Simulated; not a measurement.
Take the following structure.

```xyz
3
Lattice="3.4783 0.0000 0.0000 -1.7391 3.0123 0.0000 0.0000 0.0000 2.6239" Properties=species:S:1:pos:R:3 pbc="T T T"
Al    0.0000    0.0000    0.0000
O     0.0000    2.0082    1.3120
O     1.7391    1.0041    1.3120
```

What does this file describe?

Answer. Formula: AlO$_{2}$. The space group is P6/mmm (No. 191); the lattice is primitive hexagonal. The prototype is AlB₂ type. Atoms per cell: 3 (1 Al, 2 O). With all contacts inside bonding distance counted, the coordination numbers are Al 12 and O 6. Some metal-metal contacts may not be counted.

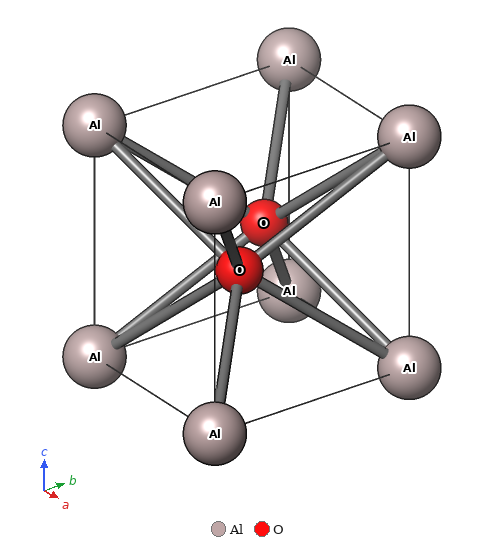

Crystal structure, ball-and-stick style, seen slightly off an axis. Atoms at the boundary of the conventional unit cell (the box) are drawn once for each face, edge or corner they touch. Colours: aluminium light grey, oxygen red.

The model was built from a textbook structure type filled with these elements (whether it is the usual form wasn't checked). Earlier steps of the study may have refined or changed the cell and positions. An electronic-structure calculation with the program was run on it.

Cost: the PBE single point behind this (6 atoms in its input) took 1.9 s of wall time on one thread of Intel Xeon 6975P-C (Granite Rapids), with a peak memory of 0.39 GiB. Command: `dft run input.yaml --threads 1 --pin off --max-ram 2560MiB --backend cpu --events-out ev --progress --plain --runs-dir out`. The host was shared, so the time is rough. The program was a development build.
